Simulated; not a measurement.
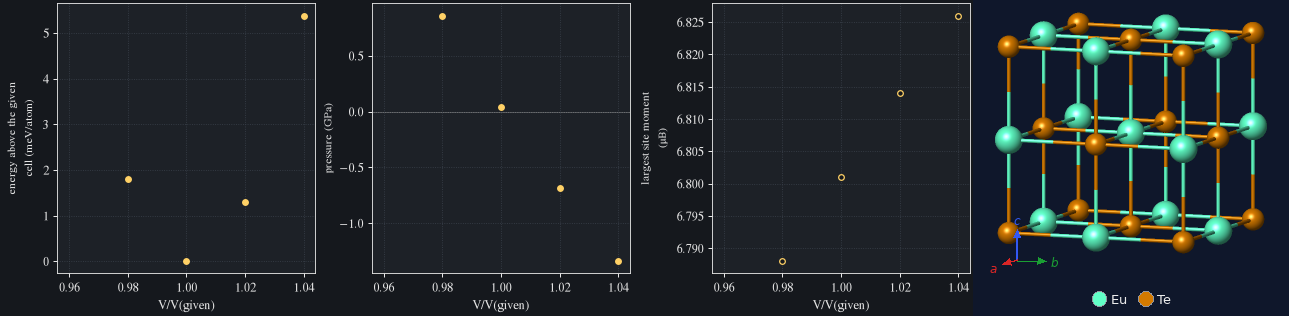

The plot gives the computed energy above the given cell, pressure and largest site moment against V/V(given) for EuTe, space group Fm-3m (No. 225) (cell built by us, not taken from a database). The conventional cell is drawn beside the plot.

The given structure:
```yaml
crystal:
  lattice:
    - [0.00000, 3.19300, 3.19300]
    - [3.19300, 0.00000, 3.19300]
    - [3.19300, 3.19300, 0.00000]
  atoms:
    - { symbol: Eu, position: [0.50000, 0.50000, 0.50000] }
    - { symbol: Te, position: [0.00000, 0.00000, 0.00000] }
```

Method: plane-wave density functional theory, PAW datasets, Gaussian smearing 0.05 eV: equation of state, the given cell scaled in volume with shape and atoms relaxed at each volume (as far as symmetry leaves them free); third-order Birch-Murnaghan fit. Level: PBEsol, collinear spin. The state reached is ferromagnetic.

PAW set soft_2; wave cutoff 420 eV; k mesh 8×8×8.

V(given) is 32.55 Å³/atom.

The point at V/V(given) 0.96 is left out of the plot. What does the calculation give there?

```json
{"V/V(given)": "0.96", "energy above the given cell (meV/atom)": "7.15", "pressure (GPa)": "1.789", "largest site moment (μB)": "6.777"}
```

Keep in mind: not tested for a lower state.

Run times: 5 of the runs behind this (inputs of 2 atoms) took 2.9 to 4.2 s of wall time each (median 3 s), on 4 threads (processor not recorded). The program was a development build.
